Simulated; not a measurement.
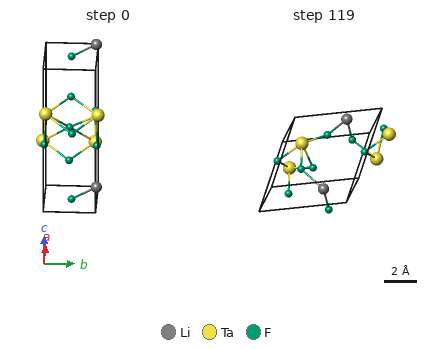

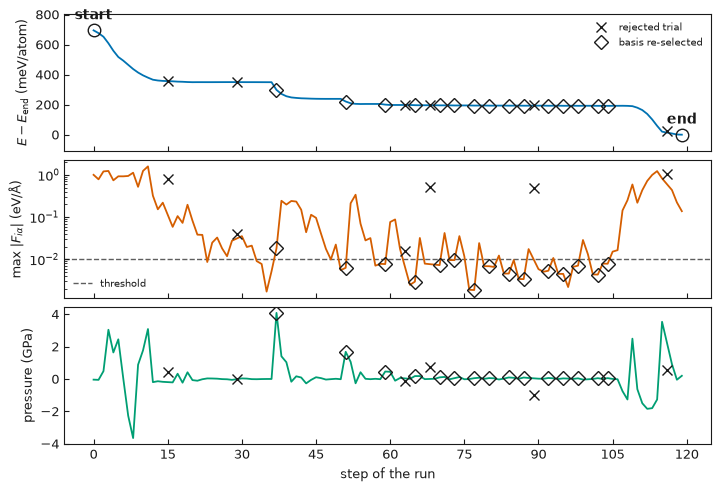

First and last geometry of a relaxation of solid LiTaF$_{6}$ (built on the AlSiNi6-123 type type), with the history of the run. Style: ball-and-stick. Shown: the cell of the calculation, from a free direction.

Case: shaken.

The calculation used an electronic-structure code, DFT, PBEsol, plane waves, PAW. (plane-wave cutoff 420 eV; k-point mesh 6 × 6 × 2; occupations fermi dirac; smearing width 0.05 eV; no spin polarisation; cell and atoms relaxed; force threshold 0.01 eV/Å; at most 120 steps)

> Did the run converge, and what did it change?

The relaxation stopped without meeting its thresholds, so the last structure isn't shown to be converged. The largest move relative to the cell is that of the Li atom, 2.15 Å roughly along [−1 −3 −1]. Largest moves by element: Li 2.15 Å, F 1.73 Å, Ta 1.37 Å. The volume changes by −21.1 %, with a 3.276 → 3.294 Å (+0.6 %), b 3.377 → 5.645 Å (+67.2 %), c 10.700 → 5.650 Å (−47.2 %), α 89.8° → 70.0°, β 89.5° → 90.8°, γ 89.9° → 72.6°. Among the contacts that change: F–Ta 2.206 → 6.170 Å, F–Ta 5.856 → 2.010 Å, F–Ta 2.418 → 5.518 Å, F–Li 4.294 → 1.842 Å. New near contacts form: F–Li (4.22 → 1.98 Å), F–Li (4.29 → 1.84 Å), F–Ta (5.86 → 2.01 Å). Near contacts open: F–Ta (2.21 → 6.17 Å), F–Ta (2.22 → 4.06 Å), F–Ta (2.36 → 4.40 Å), F–Ta (2.42 → 5.52 Å). Bond angles that change, for instance: F–Li–F 94.7° → 121.3°, Li–F–Li 94.7° → 121.3°, Ta–F–Ta 90.0° → 100.9°. The space group stays P1 (No. 1). Over 98 accepted moves (119 points after the start) the energy falls by 695 meV per atom. Largest force component: 1 eV/Å at the start, 0.14 eV/Å at the end. Pressure: −0.04 GPa at the start and 0.20 GPa at the end. The line search rejected the trial steps at points 15, 29, 63, 68, 89, 116 of the run, counted from 0. At 15 points the geometry stayed and the basis and grid were re-selected for the new cell (energy shift of 51.4 meV per atom at most each time). The run took 7.7 min on 4 threads of AMD EPYC 7R43 64-Core Processor (Zen 3), with other jobs on the host, peak memory 0.52 GiB.

Limits of the set-up: without a dispersion correction the spacing of layers or molecules that only dispersion holds together is unreliable.
